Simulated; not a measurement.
```xyz
30
Lattice="2.5053 4.2776 -0.0296 2.4518 -4.3085 0.0012 -0.0795 -0.0491 -13.7872" Properties=species:S:1:pos:R:3 pbc="T T T"
Zn    2.4061   -1.4858  -11.0319
Zn    2.4504    1.3927   -6.4465
Zn   -0.0106   -0.0065   -1.8314
Zn    2.4363    4.2349  -11.9853
Zn    2.4272   -1.4727   -7.3691
Zn    2.4715    1.4057   -2.7837
Ge    2.4088    1.3669  -13.6604
Ge   -0.0522   -0.0322   -9.0452
Ge    2.4440   -1.4624   -4.4586
Ge    2.4336    1.3822   -9.3570
Ge    2.4779    4.2606   -4.7714
Ge    2.4688   -1.4470   -0.1552
O     3.9030   -1.6222  -12.7489
O     3.9474    1.2562   -8.1635
O     1.4864   -0.1430   -3.5483
O     3.0776   -2.8368   -5.6591
O     3.0868    2.8709  -10.2754
O     3.1219    0.0417   -1.0737
O     0.8071    1.2033  -10.2563
O     3.3033   -0.2268   -5.6697
O     3.3476    2.6516   -1.0843
O     1.5300   -2.7317  -12.7313
O     1.5743    0.1467   -8.1459
O     4.0704   -1.2834   -3.5592
O     1.7556   -0.1217  -12.7419
O     1.7908   -2.9510   -3.5401
O     1.8000    2.7567   -8.1564
O     3.3912    0.0629  -10.2671
O     0.9302   -1.3363   -5.6521
O     0.9746    1.5421   -1.0667
```

Space group R-3 (the run itself found P-1); a cell that goes back to a database of computed crystals (as listed there, or changed since), not necessarily the ambient phase; started from the CoNiO3-2 prototype, which need not be the ambient phase.

These are results of DFT, r2SCAN+rVV10, plane waves, PAW, not measurements.

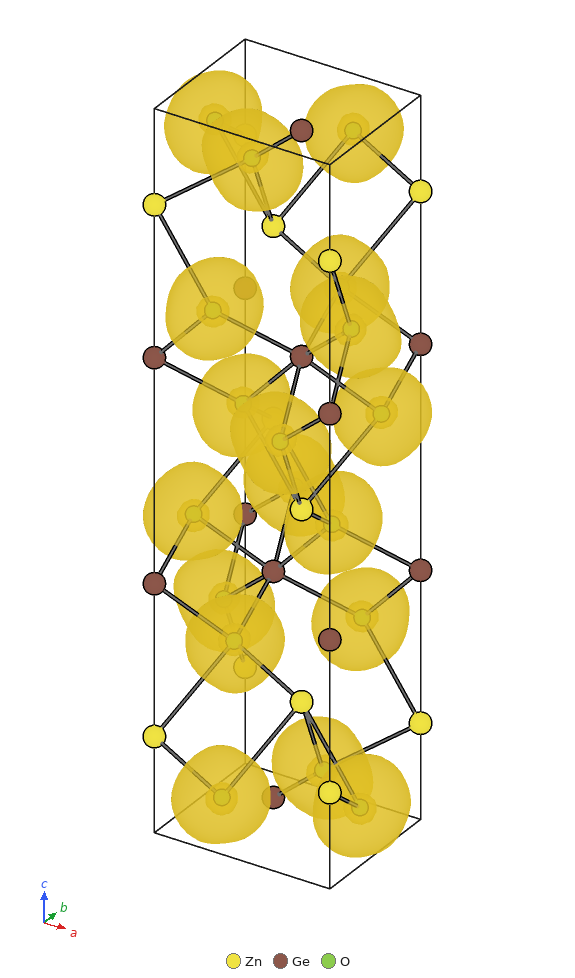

ZnGeO$_{3}$. Isosurface of the electron localisation function at 0.6 (yellow), seen slightly off an axis. Core shells and regions of very low density are left out. Sticks mark near contacts.

Where are the electrons localised?

At this value the surface marks out 18 regions wrapped around O (the valence shell of each), counted in one cell of 30 atoms. Any copies at cell faces, edges or corners count once. Profiles from the grid: Ge–O (1.87 Å): the ELF peaks at about 0.80 in the valence shell of O, 0.6 Å from its nucleus, and is about 0.50 at the midpoint. Zn–O (1.99 Å): the ELF peaks at about 0.85 in the valence shell of O, 0.6 Å from its nucleus, and is about 0.20 at the midpoint: no shared electron pair shows on this line.

Timing: the r2SCAN+rVV10 single point behind this (10 atoms in its input) took 70 s of wall time on 4 threads of Intel Xeon at 2.7 GHz, with a peak memory of 1.6 GiB. Command: `dft run input.yaml --threads 4 --pin off --max-ram 4608MiB --backend cpu --events-out ev --progress --plain --runs-dir out`. The host was shared with other jobs. The program was a development build.
